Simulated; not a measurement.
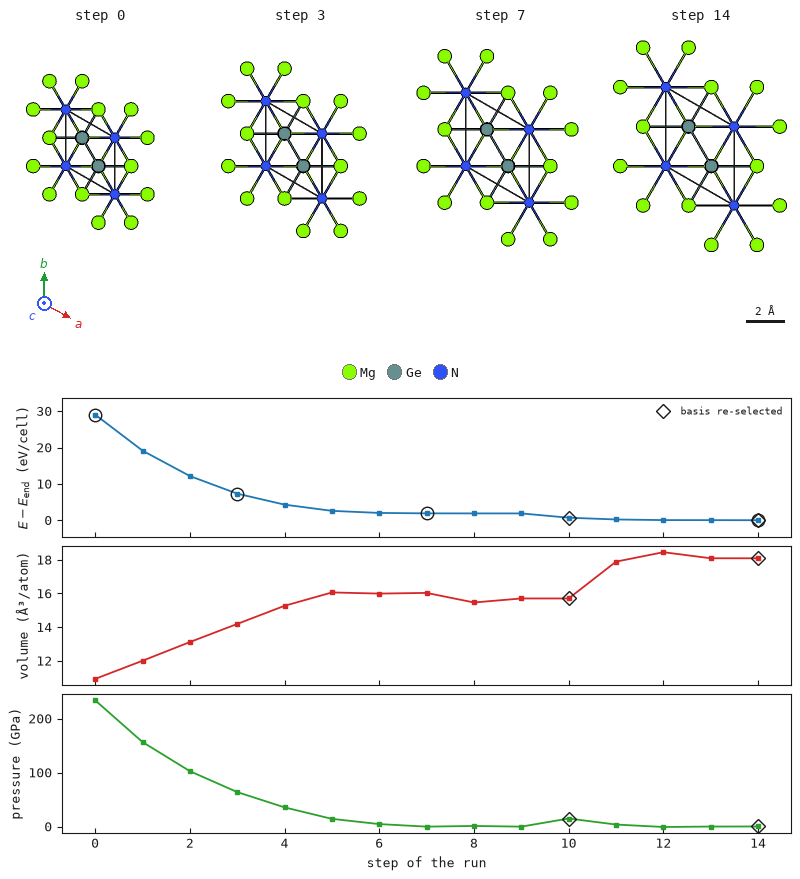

Frames of a relaxation of a crystal of Mg2Ge2N (a generated structure, set up in P6/mmm) (coarse preliminary run), marked on the history of the run. A ball-and-stick model of the cell of the calculation, seen along the c axis.

All numbers below come from DFT PBE, scalar-relativistic, plane waves, PAW. Set-up: plane-wave cutoff 420 eV; k-point mesh 6 × 6 × 4; occupations gaussian; smearing width 0.1 eV; no spin polarisation; cell and atoms relaxed; force threshold 0.04 eV/Å; at most 70 steps.

Q: What happens along the run?

A: Over 12 accepted moves (14 points after the start) the energy falls by 29.037 eV per cell of the calculation. All forces vanish by symmetry, so only the cell relaxes. The pressure goes from 233.90 to 0.17 GPa. The SCF was repeated twice at an unchanged geometry on a basis and grid sized afresh for the cell, which shifted the energy by 1.178 eV per cell of the calculation at most. The atoms keep their places relative to the cell (all moves are under 0.005 Å). The drawn cell changes as follows: a = b 3.002 → 4.188 Å (+39.5 %), c 7.002 → 5.954 Å (−15.0 %); the volume changes by +65.6 %. Near-neighbour distances that change, for instance: Mg–N 1.733 → 2.418 Å, Ge–Ge 1.733 → 2.418 Å, Mg–Mg 1.733 → 2.418 Å, Ge–Mg 3.501 → 2.977 Å. The space group stays P6/mmm (No. 191). Cost: 61 s on 1 thread of Intel(R) Xeon(R) Processor @ 2.70GHz, on a shared host, peak memory 0.41 GiB. Energy changes below include the shifts from bases selected anew. From step 0 to 3: volume +29.9 %, energy −21.732 eV per cell of the calculation. From step 3 to 7: volume +13.0 %, energy −5.417 eV per cell of the calculation. From step 7 to 14: volume +12.8 %, energy −1.888 eV per cell of the calculation.

```json
{"step": "0", "E − E(0), meV/atom": "0.00", "pressure, GPa": "233.90", "volume, Å³/atom": "10.927", "note": ""}
{"step": "1", "E − E(0), meV/atom": "-1981.03", "pressure, GPa": "156.56", "volume, Å³/atom": "12.004", "note": ""}
{"step": "2", "E − E(0), meV/atom": "-3378.17", "pressure, GPa": "102.62", "volume, Å³/atom": "13.114", "note": ""}
{"step": "3", "E − E(0), meV/atom": "-4346.45", "pressure, GPa": "63.86", "volume, Å³/atom": "14.190", "note": ""}
{"step": "4", "E − E(0), meV/atom": "-4950.41", "pressure, GPa": "35.53", "volume, Å³/atom": "15.268", "note": ""}
{"step": "5", "E − E(0), meV/atom": "-5292.03", "pressure, GPa": "14.23", "volume, Å³/atom": "16.061", "note": ""}
{"step": "6", "E − E(0), meV/atom": "-5407.15", "pressure, GPa": "4.56", "volume, Å³/atom": "15.994", "note": ""}
{"step": "7", "E − E(0), meV/atom": "-5429.88", "pressure, GPa": "-0.15", "volume, Å³/atom": "16.034", "note": ""}
{"step": "8", "E − E(0), meV/atom": "-5433.03", "pressure, GPa": "1.10", "volume, Å³/atom": "15.465", "note": ""}
{"step": "9", "E − E(0), meV/atom": "-5433.54", "pressure, GPa": "-0.15", "volume, Å³/atom": "15.704", "note": ""}
{"step": "10", "E − E(0), meV/atom": "-5669.16", "pressure, GPa": "14.88", "volume, Å³/atom": "15.704", "note": "same geometry, new basis"}
{"step": "11", "E − E(0), meV/atom": "-5766.72", "pressure, GPa": "3.72", "volume, Å³/atom": "17.891", "note": ""}
{"step": "12", "E − E(0), meV/atom": "-5800.49", "pressure, GPa": "-0.82", "volume, Å³/atom": "18.452", "note": ""}
{"step": "13", "E − E(0), meV/atom": "-5802.94", "pressure, GPa": "-0.01", "volume, Å³/atom": "18.091", "note": ""}
{"step": "14", "E − E(0), meV/atom": "-5807.45", "pressure, GPa": "0.17", "volume, Å³/atom": "18.091", "note": "same geometry, new basis"}
```
